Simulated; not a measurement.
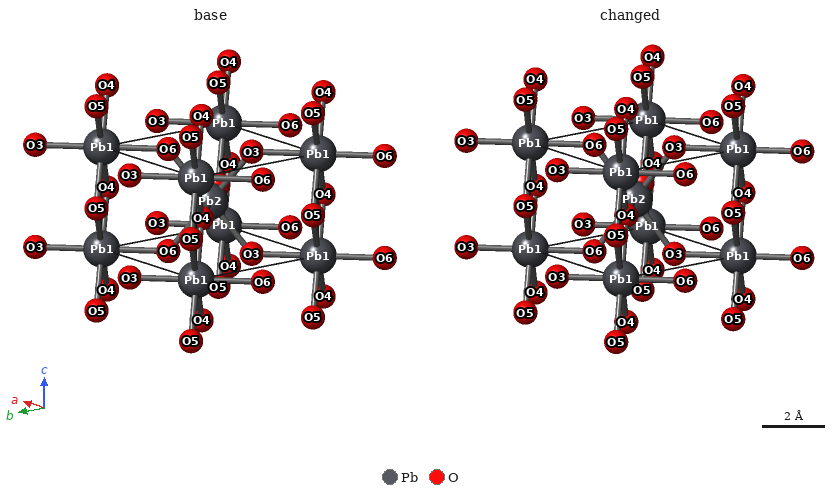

Left: solid PbO2 (built on the rutile type) at its r2SCAN-relaxed geometry. Right: the same structure after one change, at the same scale. The picture is a ball-and-stick view of the cell of the calculation, seen from a free direction.

Method: DFT, HSE06, plane waves, PAW. Settings: plane-wave cutoff 420 eV; k-point mesh 4 × 4 × 4; occupations fermi dirac; smearing width 0.02 eV; no spin polarisation.

What distinguishes the right structure from the left one?

Answer. The cell is strained by +4.3 % along c and −4.0 % across it (volume −3.9 %). The atoms and the free axis were relaxed with r2SCAN under that strain, and this is a single point on that geometry.

And its effect?

Answer. It costs 19.8 meV per atom. The pressure goes from −2.9 to 1.5 GPa. The principal stresses (compression positive) are −3.8 GPa along c and 4.2 GPa across it. The largest forces, 0.061 eV/Å, act on O3, O4, O5 and O6; on O4 it points along [1 −1 0]. Among the bonded contacts that change: O–Pb 2.165 → 2.084 Å, O–Pb 2.179 → 2.201 Å. The space group stays P4_2/mnm (No. 136).

Limits of the set-up: the k-point mesh may be coarse for a cell with partly filled bands.

Run times: of two timed runs behind this (HSE06 single point; inputs of 6 atoms), the shorter took 34 s of wall time and the longer 40 s, on one NVIDIA H100 GPU, with 2 threads of AMD EPYC 7R13 (Zen 3). The hosts were shared, and the program was a development build.
